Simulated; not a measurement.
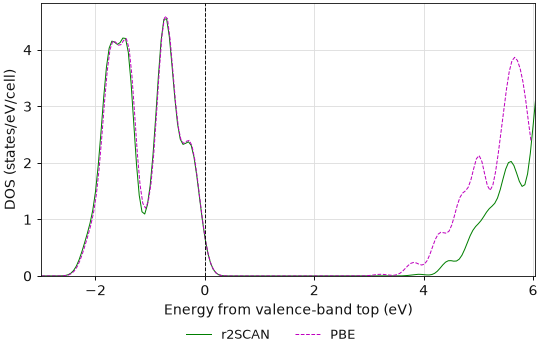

Total densities of states of KI, space group P4/mmm (No. 123), 2 atoms in the cell, CsCl type, uniaxial (z) strain +2.7%, by two methods on the same cell. The curves are built from the levels of the k mesh with Gaussians 0.3 eV wide, which also blur the band edges. Each is counted from its own valence-band top.

### What changes from one method to the other?

r2SCAN gives a gap of 3.91 eV and PBE gives a gap of 3.21 eV.

Settings. r2SCAN: DFT, r2SCAN, plane waves, PAW, no spin polarisation, 6×6×6 k mesh, 500 eV cutoff. PBE: DFT, PBE, plane waves, PAW, no spin polarisation, 6×6×6 k mesh, 420 eV cutoff, Fermi-Dirac smearing of 0.02 eV.

Spin-orbit coupling is left out, which matters for I.

Wall times with 2 atoms in the input: PBE single point, 3 s; r2SCAN single point, 5.5 s. They ran on 4 threads (processor not recorded). This isn't a like-for-like benchmark. The program was a development build.
